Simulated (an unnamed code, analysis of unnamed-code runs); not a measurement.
**Reproducing a measured local vibrational mode: U centre (hydride ion on a halide site) in LiF**

How near does this set-up come to the measured local vibrational mode? Subject: U centre (hydride ion on a halide site) in LiF. Set-up: HSE06, 32-site cell, PBE lattice, 420 eV, k: the zone centre alone. The model is a cell of 32 host atoms with 1 F taken out and 1 H put in. The frequencies come from force constants among the defect atom and its neighbours, with the masses of the isotopes named. Exact exchange opens the gap, stiffens bonds and lessens the self-interaction error, at many times the cost.

Measured beforehand: Threefold local mode of H-: 1024 cm⁻¹, by infrared absorption (4.2-77 K) (quoted in “Electronic Absorption and Internal and External Vibrational Data of Atomic and Molecular Ions Doped in Alkali Halide Crystals (NSRDS-NBS 52)”, 1974, S. C. Jain, A. V. R. Warrier, S. K. Agarwal, quoting earlier work (1969)). Threefold local mode of D-: 746 cm⁻¹, by infrared absorption (4.2-77 K) (quoted in “Electronic Absorption and Internal and External Vibrational Data of Atomic and Molecular Ions Doped in Alkali Halide Crystals (NSRDS-NBS 52)”, 1974, S. C. Jain, A. V. R. Warrier, S. K. Agarwal, quoting earlier work (1969)). The calculation is set beside it at the end.

Calculated with the unnamed code; plane-wave PAW DFT, HSE06; relaxation of all atoms of a defect supercell.

## Step 1: The starting structure

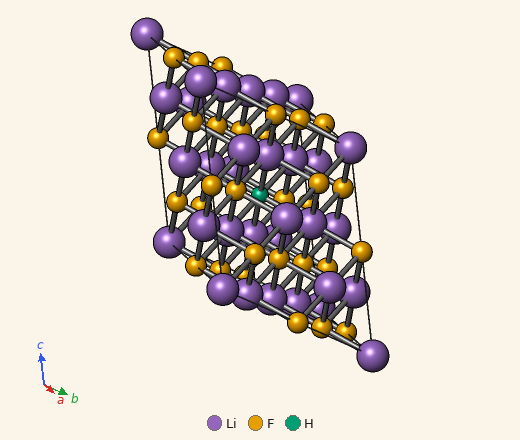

Start, viewed slightly off an axis; lithium purple, fluorine orange, hydrogen teal. Some periodic images of atoms are drawn too.

The cell holds 32 atoms: 16 Li, 15 F and 1 H. Cell: a = 7.044 Å, b = 7.044 Å, c = 7.044 Å, α = 109.5°, β = 109.5°, γ = 109.5°. It derives from LiF (space group Fm-3m). Nearest the centre at fractional (0.500, 0.500, 0.500): H27 at 0.00 Å, Li7 at 2.03 Å, Li12 at 2.03 Å, Li6 at 2.03 Å, Li16 at 2.03 Å, Li15 at 2.03 Å, Li10 at 2.03 Å, F30 at 2.88 Å.

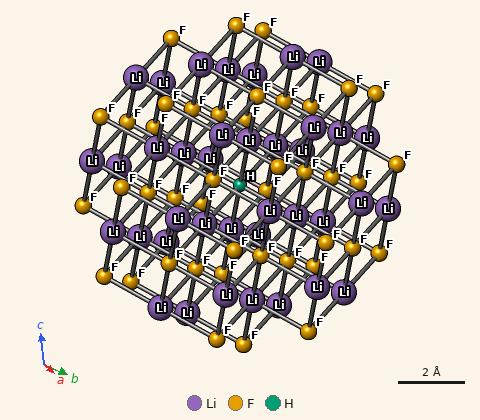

The atoms within 5 Å of the centre.

The host's primitive cell comes from a first run (plane-wave PAW DFT, PBE; relaxation of the host's cell and atoms): vectors of 2.876, 2.876 and 2.876 Å. That is 8.41 Å³ an atom, 2.9 % over the diffraction cell's volume. The supercell is built on it.

## Step 2: Relaxation, charge 0

Every later number rests on the structure around the defect, so the atoms are relaxed at the host's lattice first.

relax/input.yaml reads:

```yaml
relax:
  f_tol: 0.01
  max_steps: 80
  escape_saddle: false
crystal:
  lattice:
    - [-4.06712876, 4.06712876, 4.06712876]
    - [4.06712876, -4.06712876, 4.06712876]
    - [4.06712876, 4.06712876, -4.06712876]
  atoms:
    - { symbol: Li, position: [0.0, 0.0, 0.0] }
    - { symbol: Li, position: [0.0, 0.25, 0.75] }
    - { symbol: Li, position: [0.0, 0.5, 0.5] }
    - { symbol: Li, position: [0.0, 0.75, 0.25] }
    - { symbol: Li, position: [0.25, 0.0, 0.75] }
    - { symbol: Li, position: [0.25, 0.25, 0.5] }
    - { symbol: Li, position: [0.25, 0.5, 0.25] }
    - { symbol: Li, position: [0.25, 0.75, 0.0] }
    - { symbol: Li, position: [0.5, 0.0, 0.5] }
    - { symbol: Li, position: [0.5, 0.25, 0.25] }
    - { symbol: Li, position: [0.5, 0.5, 0.0] }
    - { symbol: Li, position: [0.5, 0.75, 0.75] }
    - { symbol: Li, position: [0.75, 0.0, 0.25] }
    - { symbol: Li, position: [0.75, 0.25, 0.0] }
    - { symbol: Li, position: [0.75, 0.5, 0.75] }
    - { symbol: Li, position: [0.75, 0.75, 0.5] }
    - { symbol: F, position: [0.0, 0.0, 0.5] }
    - { symbol: F, position: [0.0, 0.25, 0.25] }
    - { symbol: F, position: [0.0, 0.5, 0.0] }
    - { symbol: F, position: [0.0, 0.75, 0.75] }
    - { symbol: F, position: [0.25, 0.0, 0.25] }
    - { symbol: F, position: [0.25, 0.25, 0.0] }
    - { symbol: F, position: [0.25, 0.5, 0.75] }
    - { symbol: F, position: [0.25, 0.75, 0.5] }
    - { symbol: F, position: [0.5, 0.0, 0.0] }
    - { symbol: F, position: [0.5, 0.25, 0.75] }
    - { symbol: H, position: [0.5, 0.5, 0.5] }
    - { symbol: F, position: [0.5, 0.75, 0.25] }
    - { symbol: F, position: [0.75, 0.0, 0.75] }
    - { symbol: F, position: [0.75, 0.25, 0.5] }
    - { symbol: F, position: [0.75, 0.5, 0.25] }
    - { symbol: F, position: [0.75, 0.75, 0.0] }
basis:
  ecutwfc: 420
  xc_grid: 2
hamiltonian:
  xc: hse06
kpoints:
  mp_grid: { grid: [1, 1, 1] }
scf:
  occupations: { method: fermi_dirac, width: 0.01 }
  max_iter: 120
output:
  forces: true
checkpoint:
  write: "../relax.run"
  compress: false
  write_wavefunctions: true
  write_every: 100000
```

Run with:

```console
dft run input.yaml --threads 2 --pin off --max-ram 3768MiB --backend cpu --events-out ev --progress --plain --runs-dir out
```

Numbers of over 12 decimals in the logs are rounded to 6 here.

What it wrote:

```text
[... repeated set-up lines and file paths are left out, and long positions are rounded to six places ...]
exact exchange: scf.exx.singularity resolves to wigner_seitz, which cuts the screened interaction at the faces of the exchange supercell's Wigner-Seitz cell, so that each pair interacts once, at the shortest of its separations (the periodic images that this [...]
Engine: dft, aarch64-unknown-linux-gnu
Pseudopotentials: kind: paw
Pseudopotential: Li, paw, valence charge 3, recommended cutoff 420 eV (normal), Li.paw
Pseudopotential: F, paw, valence charge 7, recommended cutoff 420 eV (normal), F.paw
Pseudopotential: H, paw, valence charge 1, recommended cutoff 420 eV (normal), H.paw
Functional definition: HSE06
  parameter a = 0.25
  parameter omega = 0.11/bohr
  exchange = pbe_x - a*pbe_x_sr(omega) + a*exact_x_sr(omega)
  correlation = pbe_c
Crystal: 32 atoms, lattice volume = 269.106 Å³
Basis set: ecut = 420 eV, 5281 PW (Γ), exchange–correlation on 96×96×96 points (8 copies of the dense FFT grid, shifted against one another)
Bands: 109, of which v1, the nominal top of the filled ones, is band 77 counted from 1 (76 counted from 0)
Symmetry: 48 space group operations
Space group: Im-3m (ITA 229), of the structure as read, at distance tolerance 6.5e-5 Å
k-points: 1
Non-local potential: Li, projectors of the file, l = 0: 3, l = 1: 2, l = 2: 1
Non-local potential: F, projectors of the file, l = 0: 2, l = 1: 2, l = 2: 1
Non-local potential: H, projectors of the file, l = 0: 2, l = 1: 1
PAW form: soft (Blöchl's): semilocal exchange-correlation on the pseudo side does not see the compensation charge
PAW frozen core: F, regenerated for the run's functional, and the local potential with it (the file was generated under x = pbe(κ = 0.804, μ = 0.219515), c = pbe(β = 0.066725))
PAW one-centre angular grid: Li, 110 points (default); XC on 96 Gauss nodes
PAW one-centre angular grid: F, 110 points (default); XC on 64 Gauss nodes
PAW one-centre angular grid: H, 110 points (default); XC on 64 Gauss nodes
Initial density: superposition of atomic densities (neutral atoms: chi_scale 0, normalization atom), corrected by the library's trained network
Initial wavefunctions: pseudopotential atomic-orbital guess
Functional: x = pbe(κ = 0.804, μ = 0.219515), c = pbe(β = 0.066725), warm-up for x = pbe(κ = 0.804, μ = 0.219515) + 0.25 (exact − pbe) at short range (hse, ω = 0.207870 Å⁻¹), c = pbe(β = 0.066725); [...]
SCF iter   1: F=—  HF=-15463.770711 eV  |F-HF|=—  |Δ(HF+E_count)|=         —  Δρ=1.00e-3  dr2=2.04e-3  ethr=1.77e-3  ⟨swp⟩=8.0  Hψ=491  notcnv=0
preconditioner: auto → none  [insulator: Δε(μ)=7.198 eV  Ē_g=19.455 eV  σ=0.010 eV  W_gap=1.00  n_scr=78 (ndim 8)  ℏωp=25.0 eV  f_vac=0.000  D(μ)=0.00/eV (n_scr^D=0)]
SCF iter   2: F=—  HF=-15463.772320 eV  |F-HF|=—  |Δ(HF+E_count)|=   1.61e-3  Δρ=3.74e-4  dr2=2.23e-4  ethr=1.32e-6  ⟨swp⟩=12.0  Hψ=367  notcnv=0
iter 3 solved again at ethr=6.47e-9 eV; its pass at ethr=1.45e-7 eV (dr2=9.96e-6 eV) is discarded
SCF iter   3: F=—  HF=-15463.772868 eV  |F-HF|=—  |Δ(HF+E_count)|=   5.48e-4  Δρ=8.49e-5  dr2=9.76e-6  ethr=6.47e-9  ⟨swp⟩=3.0  Hψ=451  notcnv=0
SCF iter   4: F=—  HF=-15463.772914 eV  |F-HF|=—  |Δ(HF+E_count)|=   4.63e-5  Δρ=2.09e-5  dr2=7.24e-7  ethr=6.34e-9  ⟨swp⟩=3.0  Hψ=228  notcnv=0
SCF iter   5: F=-15463.772915 eV  HF=-15463.772915 eV  |F-HF|=7.98e-8  |Δ(HF+E_count)|=   1.09e-6  Δρ=5.10e-6  dr2=4.04e-8  ethr=4.70e-10  ⟨swp⟩=4.0  Hψ=253  notcnv=0
SCF 1 converged in 5 iterations: F = -15463.772915 eV  dr2 = 4.04e-8
  greatest PAW one-centre occupation: 1.000 electrons in one spin orbital (limit 2), on the Li atom at site 3 (counted from 0), in its partial waves of l = 0
Initial density: handed on by an earlier stage of this run
Initial wavefunctions: those handed on with the density
Functional: x = pbe(κ = 0.804, μ = 0.219515) + 0.25 (exact − pbe) at short range (hse, ω = 0.207870 Å⁻¹), c = pbe(β = 0.066725); HSE06 as pw.x's `hse` composes it (authors' and Libxc's form: `xc: wpbeh`)
Exchange kernel: α = 0.2500, screened, ω = 0.2079 Å⁻¹, Wigner–Seitz truncation, v(0) = 647.5240 eV·Å³, q-mesh 1×1×1, nearest image of the exchange supercell L = 7.04 Å, pair-density grid 30×30×30, without the augmentation charges, whose exchange is taken in [...]
Frozen-core exchange: fock
iter 1 solved again at ethr=6.97e-5 eV; its pass at ethr=1.00e-1 eV (dr2=1.07e-1 eV) is discarded
SCF iter   1: F=—  HF=-15463.063031 eV  |F-HF|=—  |Δ(HF+E_count)|=         —  Δρ=7.96e-3  dr2=1.68e-1  ethr=6.97e-5  ⟨swp⟩=4.0  Hψ=524  notcnv=0
SCF iter   2: F=—  HF=-15463.016894 eV  |F-HF|=—  |Δ(HF+E_count)|=   4.61e-2  Δρ=5.06e-3  dr2=1.98e-2  ethr=6.97e-5  ⟨swp⟩=4.0  Hψ=287  notcnv=0
SCF iter   3: F=—  HF=-15463.046179 eV  |F-HF|=—  |Δ(HF+E_count)|=   2.93e-2  Δρ=2.03e-3  dr2=7.14e-3  ethr=1.09e-5  ⟨swp⟩=4.0  Hψ=241  notcnv=0
SCF iter   4: F=—  HF=-15463.043979 eV  |F-HF|=—  |Δ(HF+E_count)|=   2.20e-3  Δρ=6.49e-4  dr2=8.34e-4  ethr=4.51e-6  ⟨swp⟩=2.0  Hψ=214  notcnv=0
SCF iter   5: F=—  HF=-15463.043810 eV  |F-HF|=—  |Δ(HF+E_count)|=   1.69e-4  Δρ=5.71e-5  dr2=1.01e-4  ethr=4.13e-7  ⟨swp⟩=3.0  Hψ=215  notcnv=0
SCF iter   6: F=—  HF=-15463.044464 eV  |F-HF|=—  |Δ(HF+E_count)|=   6.53e-4  Δρ=2.96e-4  dr2=1.55e-4  ethr=1.19e-9  ⟨swp⟩=5.0  Hψ=349  notcnv=0
SCF iter   7: F=-15463.044372 eV  HF=-15463.044412 eV  |F-HF|=3.95e-5  |Δ(HF+E_count)|=   5.17e-5  Δρ=9.61e-6  dr2=3.35e-6  ethr=1.19e-9  ⟨swp⟩=5.0  Hψ=296  notcnv=0
SCF 2 stopped early in 7 iterations: F = -15463.044372 eV  dr2 = 3.35e-6
  Residual-converged pass: ⟨swp⟩=3.0  Hψ=184  notcnv=0  max |occ|·‖R‖ = 6.6e-6 eV (tolerance 6.7e-6 eV)  dr2=3.35e-6  dr2_onsite=8.81e-9  max |Δocc| = 0.0e0
hybrid outer 1: dexx = +3.991e-2 eV, tail = 6.51e-5 eV
SCF iter   1: F=—  HF=-15463.045398 eV  |F-HF|=—  |Δ(HF+E_count)|=         —  Δρ=6.07e-5  dr2=6.77e-6  ethr=2.11e-7  ⟨swp⟩=4.0  Hψ=294  notcnv=0
SCF iter   2: F=—  HF=-15463.045397 eV  |F-HF|=—  |Δ(HF+E_count)|=   1.54e-6  Δρ=1.63e-5  dr2=2.20e-7  ethr=3.75e-9  ⟨swp⟩=4.0  Hψ=221  notcnv=0
SCF iter   3: F=—  HF=-15463.045397 eV  |F-HF|=—  |Δ(HF+E_count)|=   7.94e-7  Δρ=8.23e-6  dr2=1.06e-7  ethr=7.52e-11  ⟨swp⟩=4.0  Hψ=272  notcnv=0
SCF iter   4: F=-15463.045397 eV  HF=-15463.045397 eV  |F-HF|=7.75e-9  |Δ(HF+E_count)|=   3.04e-8  Δρ=2.37e-6  dr2=8.61e-9  ethr=6.42e-11  ⟨swp⟩=4.0  Hψ=223  notcnv=0
SCF 3 converged in 4 iterations: F = -15463.045397 eV  dr2 = 8.61e-9
  Residual-converged pass: ⟨swp⟩=2.0  Hψ=180  notcnv=0  max |occ|·‖R‖ = 3.2e-6 eV (tolerance 3.6e-6 eV)  dr2=8.51e-9  dr2_onsite=6.59e-10  max |Δocc| = 0.0e0
hybrid outer 2: dexx = +8.576e-7 eV, tail = 3.73e-8 eV, Δε = 9.58e-4 eV (about 2.35e-5 eV left of the loop's levels), ΔF = 4.64e-4 eV/Å (tail 1.31e-4)
relax step   1: F+E_penalty+E_count = -15463.04539756 eV  Δ(F+E_penalty+E_count) = +0.000e0 eV  max|allowed force component| = 1.022e-1 eV/Å  Δτ_max = 0.0000 Å  (16 SCF iters, accepted)
[... the SCF cycles and remarks between the steps are left out from here to the last step ...]
relax step   2: F+E_penalty+E_count = -15463.04940782 eV  Δ(F+E_penalty+E_count) = -4.010e-3 eV  max|allowed force component| = 4.962e-2 eV/Å  Δτ_max = 0.0087 Å  (7 SCF iters, dr2 threshold 6.53e-7 eV, accepted)
relax step   3: F+E_penalty+E_count = -15463.05108807 eV  Δ(F+E_penalty+E_count) = -1.680e-3 eV  max|allowed force component| = 3.186e-3 eV/Å  Δτ_max = 0.0102 Å  (11 SCF iters, dr2 threshold 1.54e-7 eV, accepted)
iter 1 solved again at ethr=8.47e-12 eV; its pass at ethr=1.00e-1 eV (dr2=1.30e-8 eV) is discarded
SCF iter   1: F=—  HF=-15463.051088 eV  |F-HF|=—  |Δ(HF+E_count)|=         —  Δρ=5.07e-6  dr2=1.50e-8  ethr=8.47e-12  ⟨swp⟩=6.0  Hψ=397  notcnv=0
SCF iter   2: F=-15463.051088 eV  HF=-15463.051088 eV  |F-HF|=2.89e-9  |Δ(HF+E_count)|=   7.81e-9  Δρ=2.46e-6  dr2=4.42e-9  ethr=8.47e-12  ⟨swp⟩=2.0  Hψ=186  notcnv=0
SCF 9 converged in 2 iterations: F = -15463.051088 eV  dr2 = 4.42e-9
  Residual-converged pass: ⟨swp⟩=2.0  Hψ=175  notcnv=0  max |occ|·‖R‖ = 2.2e-6 eV (tolerance 6.7e-6 eV)  dr2=4.42e-9  dr2_onsite=6.56e-11  max |Δocc| = 0.0e0
hybrid outer 1: dexx = +3.820e-11 eV, tail = 6.26e-9 eV
SCF iter   1: F=—  HF=-15463.051088 eV  |F-HF|=—  |Δ(HF+E_count)|=         —  Δρ=2.46e-6  dr2=3.10e-9  ethr=2.89e-11  ⟨swp⟩=5.0  Hψ=221  notcnv=0
SCF iter   2: F=-15463.051088 eV  HF=-15463.051088 eV  |F-HF|=8.19e-10  |Δ(HF+E_count)|=   2.27e-9  Δρ=1.21e-6  dr2=7.31e-10  ethr=2.01e-12  ⟨swp⟩=2.0  Hψ=186  notcnv=0
SCF 10 converged in 2 iterations: F = -15463.051088 eV  dr2 = 7.31e-10
  Residual-converged pass: ⟨swp⟩=2.0  Hψ=183  notcnv=0  max |occ|·‖R‖ = 6.9e-7 eV (tolerance 1.4e-6 eV)  dr2=7.36e-10  dr2_onsite=1.60e-11  max |Δocc| = 0.0e0
hybrid outer 2: dexx = +8.640e-12 eV, tail = 1.49e-9 eV, Δε = 9.73e-6 eV (about 3.70e-5 eV left of the loop's levels), ΔF = 7.66e-6 eV/Å (tail 3.74e-5)
relax step   4: F+E_penalty+E_count = -15463.05108807 eV  Δ(F+E_penalty+E_count) = -1.128e-9 eV  max|allowed force component| = 3.108e-3 eV/Å  Δτ_max = 0.0000 Å  (4 SCF iters, accepted)
hybrid SCF converged: 2 outer / 4 inner (+0 warm-up), last move |dexx| = 8.64e-12 eV, tail = 1.49e-9 eV
Stability not checked: this state was not tested for a lower state beside it, because the functional holds exact exchange (a hybrid, or Hartree-Fock), whose exchange loop this test does not read (fock_operator; see scf.lower_state_search)
Free energy (F): -15463.051088 eV
Harris-Foulkes:  -15463.051088 eV  (|F-HF|=8.19e-10)
Internal energy: -15463.051088 eV  (E = F + TS)
E sigma→0 (E₀):  -15463.051088 eV
Fermi energy:    5.969369 eV
--- Per-component energies (eV) ---
  E_band       = -2289.295338
  E_kinetic    = 3517.709185
  E_local      = -10234.452315  (includes V_loc(G=0)·N_el)
  E_nonlocal   = 552.275317
  E_hartree    = 3636.221968
  E_xc         = -1121.513252
  E_vxc        = -1426.262181  (∫ρ·V_xc dr)
  E_exx        = -588.423177  (= α·E_x^exact, valence–valence)
  E_paw        = -3039.042268  (= ΣΔE_a)
  E_vpaw       = -794.195132  (= ΣTr[D̂ρ^β])
  E_aug_tail   = 0.032365  (compensation charges beyond the density's cutoff)
  E_ewald      = -8185.405946
  E_core_change = -0.452968  (= ΣΔE_core)
  E_smearing   = -0.000000  (= −TS)
  E_closure    = 0.000002  (closes the sum)
  Σ components = -15463.051088   (vs F -15463.051088, Δ=0.00e0)
--- Forces (eV/Å), atoms counted from 1 ---
  atom   1  Li    -0.00000000    -0.00000000     0.00000000
  atom   2  Li     0.00000000     0.00000000     0.00000000
  atom   3  Li    -0.00000000     0.00000000    -0.00000000
  atom   4  Li     0.00000000     0.00000000     0.00000000
  atom   5  Li    -0.00000000     0.00000000     0.00000000
  atom   6  Li     0.00000000     0.00000000    -0.00075134
  atom   7  Li     0.00000000    -0.00075134    -0.00000000
  atom   8  Li    -0.00000000     0.00000000     0.00000000
  atom   9  Li    -0.00000000     0.00000000     0.00000000
  atom  10  Li    -0.00075134    -0.00000000     0.00000000
  atom  11  Li    -0.00000000    -0.00000000    -0.00000000
  atom  12  Li     0.00075134    -0.00000000     0.00000000
  atom  13  Li    -0.00000000     0.00000000    -0.00000000
  atom  14  Li    -0.00000000     0.00000000     0.00000000
  atom  15  Li     0.00000000     0.00075134    -0.00000000
  atom  16  Li     0.00000000     0.00000000     0.00075134
  atom  17  F     -0.00000000     0.00000000     0.00000000
  atom  18  F      0.00000000    -0.00310758    -0.00310758
  atom  19  F     -0.00000000    -0.00000000     0.00000000
  atom  20  F      0.00000000     0.00310758     0.00310758
  atom  21  F     -0.00310758     0.00000000    -0.00310758
  atom  22  F     -0.00310758    -0.00310758     0.00000000
  atom  23  F      0.00310758    -0.00000000    -0.00310758
  atom  24  F      0.00310758    -0.00310758     0.00000000
  atom  25  F      0.00000000     0.00000000     0.00000000
  atom  26  F      0.00000000     0.00310758    -0.00310758
  atom  27  H     -0.00000000     0.00000000    -0.00000000
  atom  28  F      0.00000000    -0.00310758     0.00310758
  atom  29  F      0.00310758    -0.00000000     0.00310758
  atom  30  F     -0.00310758     0.00310758    -0.00000000
  atom  31  F     -0.00310758     0.00000000     0.00310758
  atom  32  F      0.00310758     0.00310758    -0.00000000
  max |Σ_I F_I| component: 2.60e-18 eV/Å
--- Band table (eV) ---
  k-point 0: bands = ["-44.2007", "-44.1680", "-44.1680", "-44.1680", [... 91 left out ...] "16.5652", "16.8317", "16.8317", "16.8317"]
  guard bands above this table: 10 of the run's 109 bands. The solve was not asked for them (output.publish_guard_bands: true or output.eigenvalues: true publishes all)
--- Relaxed structure (4 steps of the walk, 4 accepted, 0 SCFs on fresh bases) ---
  F+E_penalty+E_count = -15463.05108807 eV   max|allowed force component| = 3.108e-3 eV/Å
  atoms:
    - { symbol: Li, position: [0, 0, 0] }
    - { symbol: Li, position: [0.0, 0.250000, 0.75] }
    - { symbol: Li, position: [0, 0.5, 0.5] }
    - { symbol: Li, position: [0.0, 0.75, 0.250000] }
    - { symbol: Li, position: [0.250000, 0.0, 0.75] }
    - { symbol: Li, position: [0.247668, 0.247668, 0.5] }
    - { symbol: Li, position: [0.247668, 0.5, 0.247668] }
    - { symbol: Li, position: [0.250000, 0.75, 0.0] }
    - { symbol: Li, position: [0.5, 0, 0.5] }
    - { symbol: Li, position: [0.5, 0.247668, 0.247668] }
    - { symbol: Li, position: [0.5, 0.5, 0] }
    - { symbol: Li, position: [0.500000, 0.752332, 0.752332] }
    - { symbol: Li, position: [0.75, 0.0, 0.250000] }
    - { symbol: Li, position: [0.75, 0.250000, 0.0] }
    - { symbol: Li, position: [0.752332, 0.500000, 0.752332] }
    - { symbol: Li, position: [0.752332, 0.752332, 0.5] }
    - { symbol: F, position: [0.0, 0.0, 0.5] }
    - { symbol: F, position: [-0.000380, 0.249810, 0.249810] }
    - { symbol: F, position: [0.0, 0.5, 0.0] }
    - { symbol: F, position: [0.000380, 0.750190, 0.750190] }
    - { symbol: F, position: [0.249810, -0.000380, 0.249810] }
    - { symbol: F, position: [0.249810, 0.249810, -0.000380] }
    - { symbol: F, position: [0.249810, 0.500000, 0.750190] }
    - { symbol: F, position: [0.249810, 0.750190, 0.500000] }
    - { symbol: F, position: [0.5, 0.0, 0.0] }
    - { symbol: F, position: [0.500000, 0.249810, 0.750190] }
    - { symbol: H, position: [0.5, 0.5, 0.5] }
    - { symbol: F, position: [0.5, 0.750190, 0.249810] }
    - { symbol: F, position: [0.750190, 0.000380, 0.750190] }
    - { symbol: F, position: [0.750190, 0.249810, 0.500000] }
    - { symbol: F, position: [0.750190, 0.5, 0.249810] }
    - { symbol: F, position: [0.750190, 0.750190, 0.000380] }
```

It took 38 s on 2 threads of Arm Neoverse V1, shared host; peak memory 0.59 GiB; 72 s of CPU time.

[end of part 1 of 2]

[Logs are printed without paths, hosts, clocks, repeated set-up lines and the standing remarks that a program may print on its own settings, such as how far it seeks lower states.]

[Hosts, paths, dates, database ids (printed as entryN), source tags and the programs' standing remarks are cut or masked in the printed files.]

[For some hosts the program warned that the k-mesh of the response run may be too coarse for force constants and the static dielectric constant; such warnings are not shown here.]
